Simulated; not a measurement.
**Two runs on BN**

System: BN (4 atoms in the cell).
Method of run A: DFT PBE, scalar-relativistic, plane waves, PAW, no spin polarisation.

The structure was made by a generator, so it may or may not be a known phase. Text and figures count atoms from 1; the logs count them from 0 in places.

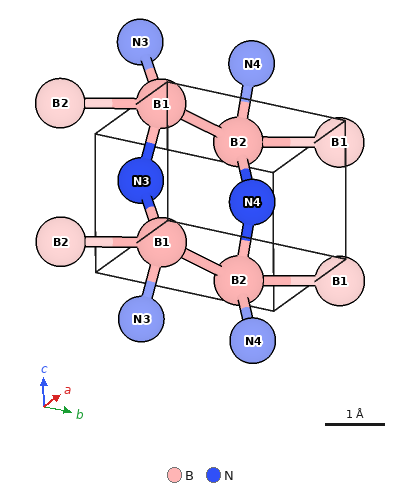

The structure (ball-and-stick view of the cell of the calculation, seen at an oblique angle; neighbours outside the cell are drawn fainter; atoms are numbered from 1 in the order of the input). An atom can appear more than once, as a periodic image. Near neighbours in the periodic cell (some may lie outside the picture): B has 2 B at 1.81 Å and 2 N at 1.37 to 1.52 Å; N has 2 B at 1.37 to 1.52 Å.

## Input, run A
```yaml
crystal:
  lattice:
    - [2.58451991, 0.0, 0.0]
    - [0.0, 3.50163992, 0.0]
    - [-0.02009535, 0.0, 2.60798093]
  atoms:
    - { symbol: B, position: [0.58221089, 0.1349463, 0.03706841] }
    - { symbol: B, position: [0.41778911, 0.6349463, 0.96293159] }
    - { symbol: "N", position: [0.34540476, 0.1150537, 0.56597803] }
    - { symbol: "N", position: [0.65459524, 0.6150537, 0.43402197] }
basis:
  ecutwfc: 420
kpoints:
  mp_grid: { grid: [6, 6, 6] }
hamiltonian:
  xc: pbe
scf:
  occupations: { method: gaussian, width: 0.1 }
  lower_state_search: "off"
output:
  forces: true
  stress: true
  eigenvalues: true
```

Launched with:
```bash
dft run input.yaml --threads 1 --pin off --max-ram 2560MiB --backend cpu --events-out ev --progress --plain --runs-dir out
```

Hardware: 1 thread of Arm Neoverse N1, 60 GiB of memory available, shared host.

## Output, shortened to warnings, some set-up lines, iterations and results (run A)
```
Basis set: ecut = 420 eV, 479 PW (Γ), exchange–correlation on 36×48×36 points (8 copies of the dense FFT grid, shifted against one another)
Symmetry: 2 space group operations
k-points: 80 of 216 (time reversal used)
Initial density: superposition of atomic densities (neutral atoms: chi_scale 0, normalization atom), corrected by the library's trained network
[...]
SCF iter   1: F=—  HF=-1072.927657 eV  |F-HF|=—  |Δ(HF+E_count)|=         —  Δρ=1.71e-2  dr2=4.54e-2  ethr=1.77e-3  ⟨swp⟩=5.1  Hψ=5202  notcnv=0
SCF iter   2: F=—  HF=-1072.923812 eV  |F-HF|=—  |Δ(HF+E_count)|=   3.85e-3  Δρ=9.97e-3  dr2=1.60e-2  ethr=2.84e-4  ⟨swp⟩=1.0  Hψ=1600  notcnv=0
SCF iter   3: F=—  HF=-1072.921305 eV  |F-HF|=—  |Δ(HF+E_count)|=   2.51e-3  Δρ=5.78e-4  dr2=5.17e-5  ethr=1.00e-4  ⟨swp⟩=2.4  Hψ=1545  notcnv=0
SCF iter   4: F=—  HF=-1072.921320 eV  |F-HF|=—  |Δ(HF+E_count)|=   1.58e-5  Δρ=1.32e-4  dr2=1.69e-6  ethr=3.23e-7  ⟨swp⟩=2.3  Hψ=1568  notcnv=0
SCF iter   5: F=-1072.921322 eV  HF=-1072.921322 eV  |F-HF|=1.14e-8  |Δ(HF+E_count)|=   1.06e-6  Δρ=2.26e-5  dr2=6.20e-8  ethr=1.05e-8  ⟨swp⟩=2.8  Hψ=1626  notcnv=0
SCF iter   6: F=-1072.921322 eV  HF=-1072.921322 eV  |F-HF|=8.45e-10  |Δ(HF+E_count)|=   2.21e-9  Δρ=3.91e-6  dr2=1.24e-9  ethr=3.88e-10  ⟨swp⟩=3.2  Hψ=4207  notcnv=0
SCF 1 converged in 6 iterations: F = -1072.921322 eV  dr2 = 1.24e-9
SCF converged after 6 iterations
Free energy (F): -1072.921322 eV
Harris-Foulkes:  -1072.921322 eV  (|F-HF|=8.45e-10)
Internal energy: -1072.916509 eV  (E = F + TS)
E sigma→0 (E₀):  -1072.918915 eV
Entropy (-TS):   -0.004813 eV (-1.203 meV/atom)
Fermi energy:    13.532463 eV
--- Per-component energies (eV) ---
  E_band       = 59.430022
  E_kinetic    = 372.679972
  E_local      = -360.574647  (includes V_loc(G=0)·N_el)
  E_nonlocal   = 119.180337
  E_hartree    = 102.429443
  E_xc         = -186.802464
  E_vxc        = -232.334235  (∫ρ·V_xc dr)
  E_paw        = -412.408336  (= ΣΔE_a)
  E_vpaw       = -44.380601  (= ΣTr[D̂ρ^β])
  E_aug_tail   = 0.000187  (compensation charges beyond the density's cutoff)
  E_ewald      = -707.421000
  E_smearing   = -0.004813  (= −TS)
  E_closure    = 0.000000  (closes the sum)
  Σ components = -1072.921322   (vs F -1072.921322, Δ=0.00e0)
--- Forces (eV/Å), atoms counted from 1 ---
  atom   1  B     -0.60694839     0.28367986     3.82570561
  atom   2  B      0.60694839     0.28367986    -3.82570561
  atom   3  N     -1.57944093    -0.28367492     2.93292633
  atom   4  N      1.57944093    -0.28367492    -2.93292633
  max |Σ_I F_I| component: 9.88e-6 eV/Å
--- Stress (GPa, compression-positive) ---
       64.520008       0.000000      10.513566
        0.000000     158.760743       0.000000
       10.513583       0.000000     -11.325082
  P = ⅓ Tr σ = 70.6519 GPa (706.519 kbar)
```

For run B the input was changed thus:
```diff
-    - { symbol: "N", position: [0.34540476, 0.1150537, 0.56597803] }
-    - { symbol: "N", position: [0.65459524, 0.6150537, 0.43402197] }
+    - { symbol: "N", position: [0.34540476, 0.1150537, 0.56597803], spin: 1.0 }
+    - { symbol: "N", position: [0.65459524, 0.6150537, 0.43402197], spin: 1.0 }
+  populations: true
+magnetization:
+  spin_polarized: true
```

Predict how the results change.

The energy is the same within 0.01 meV per atom. With spin allowed, the absolute moment of the cell comes to 0.00 μB. The SCF takes 17 iterations against 6. On the same kind of shared host run B took about 5.1 times as long. The two runs start from different initial densities, which also moves the count.

## Output, shortened to warnings, some set-up lines, iterations and results (run B)
```
WARN: the starting moments were not kept: the SCF closed with an absolute magnetisation of 3.0e-6 μB, where they sum to 2 μB in size (2 sites). That is at most 0.1 of that sum. Measured as dr2_m measures the in/out step, that magnetisation stands 2.5e-12 eV from none, at or under the dr2_threshold of 1.0e-7 eV: it is no larger than a step whose dr2_m would equal this threshold. The system may …
Basis set: ecut = 420 eV, 479 PW (Γ), exchange–correlation on 36×48×36 points (8 copies of the dense FFT grid, shifted against one another)
Symmetry: 2 space group operations
k-points: 80 of 216 (time reversal used)
Initial density: superposition of atomic densities (chi_scale 0.1, normalization cell, long waves kept (reshape's long-wave potential 0.00 eV rms))
[...]
SCF iter   1: F=—  HF=-1073.716175 eV  |F-HF|=—  |Δ(HF+E_count)|=         —  Δρ=1.13e-1 (↑5.93e-2 ↓1.13e-1)  dr2=3.66e0  dr2_m=6.83e-1  M=0.287 μB ∫|m|=0.497 μB  β_m=0.30  …
SCF iter   2: F=—  HF=-1073.247795 eV  |F-HF|=—  |Δ(HF+E_count)|=   4.68e-1  Δρ=7.59e-2 (↑4.62e-2 ↓7.59e-2)  dr2=1.57e0  dr2_m=3.70e-1  M=0.256 μB ∫|m|=0.427 μB  β_m=0.30  …
SCF iter   3: F=—  HF=-1072.803847 eV  |F-HF|=—  |Δ(HF+E_count)|=   4.44e-1  Δρ=3.43e-2 (↑3.18e-2 ↓3.43e-2)  dr2=1.07e-1  dr2_m=1.97e-1  M=0.261 μB ∫|m|=0.370 μB  β_m=0.30  …
SCF iter   4: F=—  HF=-1072.826633 eV  |F-HF|=—  |Δ(HF+E_count)|=   2.28e-2  Δρ=2.46e-2 (↑2.46e-2 ↓2.32e-2)  dr2=6.99e-3  dr2_m=1.20e-1  M=0.212 μB ∫|m|=0.315 μB  β_m=0.30  …
SCF iter   5: F=—  HF=-1072.861446 eV  |F-HF|=—  |Δ(HF+E_count)|=   3.48e-2  Δρ=1.90e-2 (↑1.90e-2 ↓1.85e-2)  dr2=5.52e-4  dr2_m=7.57e-2  M=0.166 μB ∫|m|=0.266 μB  β_m=0.30  …
[... 8 lines ...]
SCF iter  14: F=—  HF=-1072.921321 eV  |F-HF|=—  |Δ(HF+E_count)|=   3.06e-5  Δρ=4.24e-5 (↑2.61e-5 ↓4.24e-5)  dr2=2.37e-7  dr2_m=2.12e-7  M=-0.000 μB ∫|m|=0.001 μB  β_m=0.89  …
SCF iter  15: F=-1072.921322 eV  HF=-1072.921322 eV  |F-HF|=3.47e-9  |Δ(HF+E_count)|=   7.49e-7  Δρ=5.78e-6 (↑3.93e-6 ↓5.78e-6)  dr2=3.97e-9  dr2_m=3.95e-9  M=-0.000 μB …
SCF iter  16: F=-1072.921322 eV  HF=-1072.921322 eV  |F-HF|=6.91e-11  |Δ(HF+E_count)|=   1.15e-8  Δρ=1.09e-6 (↑8.10e-7 ↓1.09e-6)  dr2=2.72e-10  dr2_m=1.28e-10  M=-0.000 μB …
SCF iter  17: F=-1072.921322 eV  HF=-1072.921322 eV  |F-HF|=9.55e-12  |Δ(HF+E_count)|=  5.89e-11  Δρ=2.50e-7 (↑2.50e-7 ↓2.46e-7)  dr2=5.77e-12  dr2_m=1.11e-11  M=-0.000 μB …
SCF 1 converged in 17 iterations: F = -1072.921322 eV  dr2 = 5.77e-12
SCF converged after 17 iterations
Magnetization: -0.0000 μB (8.0000 up, 8.0000 down)
Absolute magnetization: 0.0000 μB (∫|ρ↑−ρ↓|, with the PAW one-centre terms)
Spin contamination: 0.0000 ħ² per cell (⟨S²⟩ above its minimum at these occupations)
Per-site moments (μB) at R_I (Å): [(1.2526992956797788e-7, 0.5651972208647691), (1.2526992956904522e-7, 0.565197220864769), (-2.1795400988950535e-7, 0.5651972208647691), (-2.1795400983125841e-7, 0.565197220864769)]
Free energy (F): -1072.921322 eV
Harris-Foulkes:  -1072.921322 eV  (|F-HF|=9.55e-12)
Internal energy: -1072.916509 eV  (E = F + TS)
E sigma→0 (E₀):  -1072.918915 eV
Entropy (-TS):   -0.004813 eV (-1.203 meV/atom)
Fermi energy:    13.532460 eV
--- Per-component energies (eV) ---
  E_band       = 59.430013
  E_kinetic    = 372.680059
  E_local      = -360.574877  (includes V_loc(G=0)·N_el)
  E_nonlocal   = 119.180370
  E_hartree    = 102.429583
  E_xc         = -186.802474
  E_vxc        = -232.334248  (∫ρ·V_xc dr)
  E_paw        = -412.408357  (= ΣΔE_a)
  E_vpaw       = -44.380617  (= ΣTr[D̂ρ^β])
  E_aug_tail   = 0.000187  (compensation charges beyond the density's cutoff)
  E_ewald      = -707.421000
  E_smearing   = -0.004813  (= −TS)
  E_closure    = 0.000000  (closes the sum)
  Σ components = -1072.921322   (vs F -1072.921322, Δ=0.00e0)
--- Forces (eV/Å), atoms counted from 1 ---
  atom   1  B     -0.60695104     0.28367830     3.82570232
  atom   2  B      0.60695104     0.28367830    -3.82570232
  atom   3  N     -1.57942551    -0.28367857     2.93294003
  atom   4  N      1.57942551    -0.28367857    -2.93294003
  max |Σ_I F_I| component: 5.47e-7 eV/Å
--- Stress (GPa, compression-positive) ---
       64.519882       0.000000      10.513509
        0.000000     158.760780       0.000000
       10.513527       0.000000     -11.325582
  P = ⅓ Tr σ = 70.6517 GPa (706.517 kbar)
--- Löwdin populations: 4 sites ---
  site symbol       q [e]    m [muB]
     0      B      2.7334     0.0000
     1      B      2.7334     0.0000
     2      N      5.2031    -0.0000
     3      N      5.2031    -0.0000
  spilling = 0.007927 (of n_electrons = 16.000000)
```

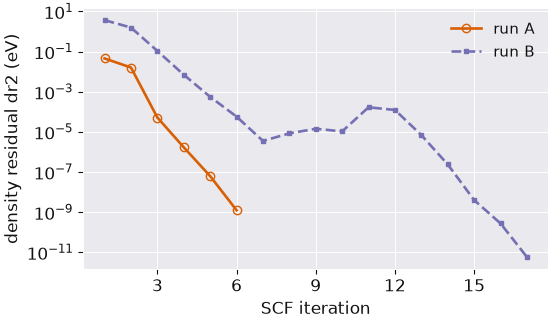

Convergence of the two runs: density residual dr2 against the SCF iteration. Run A takes 6 iterations in all, and run B takes 17.

## The two runs side by side

| quantity | run A | run B |
| --- | --- | --- |
| outcome | converged | converged |
| free energy per atom (eV) | −268.2303 | −268.2303 |
| energy per atom, smearing taken to zero (eV) | −268.2297 | −268.2297 |
| gap on the mesh (eV) | 0.00 | 0.00 |
| pressure (GPa) | 70.65 | 70.65 |
| largest force (eV/Å) | 3.884 | 3.884 |
| SCF iterations | 6 | 17 |
| irreducible k-points | 80 | 80 |
| plane waves at Γ | 479 | 479 |
| net moment of the cell (μB) | – | 0.00 |
| absolute moment of the cell (μB) | – | 0.00 |
| wall time (shared host) | 4.1 s | 21 s |

For run B: Warnings: some starting moments were not kept.
